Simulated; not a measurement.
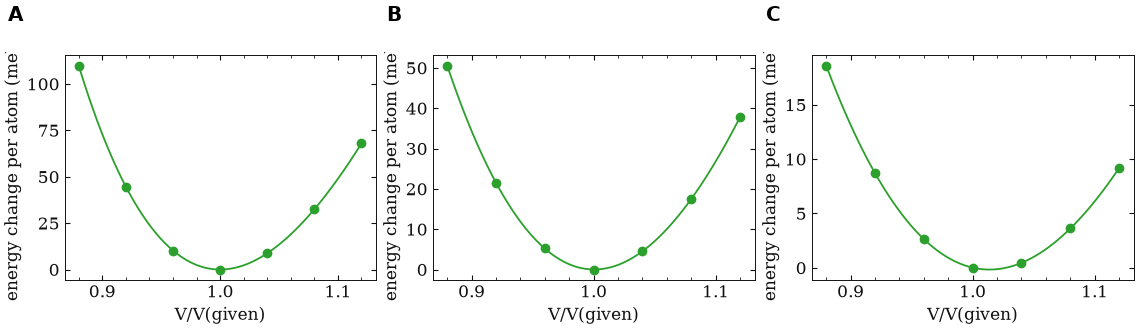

Each panel shows the energy change per atom against V/V(given) for one of these solids: Cu, P6_3/mmc (No. 194), 11.3 Å³/atom; Lu, Pm-3m (No. 221), 30.6 Å³/atom; Sr, Fd-3m (No. 227), 102.6 Å³/atom.

Method: plane-wave DFT, scalar-relativistic PAW made under PBE with cores redone for the functional, no dispersion; the given relaxed cell is scaled uniformly, energy at zero smearing counts from the unscaled cell, pressure at the given Fermi-Dirac smearing is positive in compression. Level: PBEsol, no spin polarisation.

Match the panels to the solids.

A is Cu (energy change per atom from 0 meV to 110 meV, V0 11.32 Å³/atom, B0 167 GPa); B is Lu (energy change per atom from 0.00 meV to 50.57 meV, V0 30.59 Å³/atom, B0 31.7 GPa); C is Sr (energy change per atom from 0.00 meV to 18.59 meV, V0 104.1 Å³/atom, B0 2.91 GPa).

Timing: 21 timed runs behind this (PBEsol equation of state) took 0.74 to 5.2 s of wall time each (median 1.6 s), on 2 threads of various Arm Neoverse and Intel Xeon processors. The hosts were shared with other jobs. The program was a development build.
